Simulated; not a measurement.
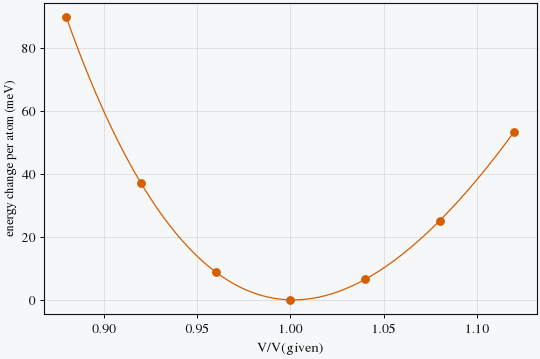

The figure shows the energy change per atom against V/V(given).

Calculation: plane-wave DFT, scalar-relativistic PAW made under PBE with cores redone for the functional, no dispersion; the given relaxed cell is scaled uniformly, energy at zero smearing counts from the unscaled cell, pressure at the given Fermi-Dirac smearing is positive in compression. Level: LDA, no spin polarisation.

### For which of these solids was it computed?
A. Pb, P6/mmm (No. 191), 29.2 Å³/atom
B. Yb, Pm-3m (No. 221), 30.6 Å³/atom
C. Mn, P6/mmm (No. 191), 10.1 Å³/atom

A, Pb: energy change per atom from 0.00 meV to 89.63 meV, V0 29.25 Å³/atom, B0 51.9 GPa. The others give: Yb, energy change per atom from 0.00 meV to 26.93 meV, V0 30.2 Å³/atom, B0 19.9 GPa; Mn, energy change per atom from 0 meV to 180 meV, V0 10.1 Å³/atom, B0 325 GPa.

For Mn, limits of the calculation: held non-magnetic: a magnetic state may lie lower.

Timing: 21 timed runs behind this took 0.74 to 5 s of wall time each (median 3.1 s), on 2 threads of Arm Neoverse V2 or Intel Xeon Platinum 8259CL (Skylake/Cascade Lake), where recorded. Some hosts were shared, and the program was a development build.
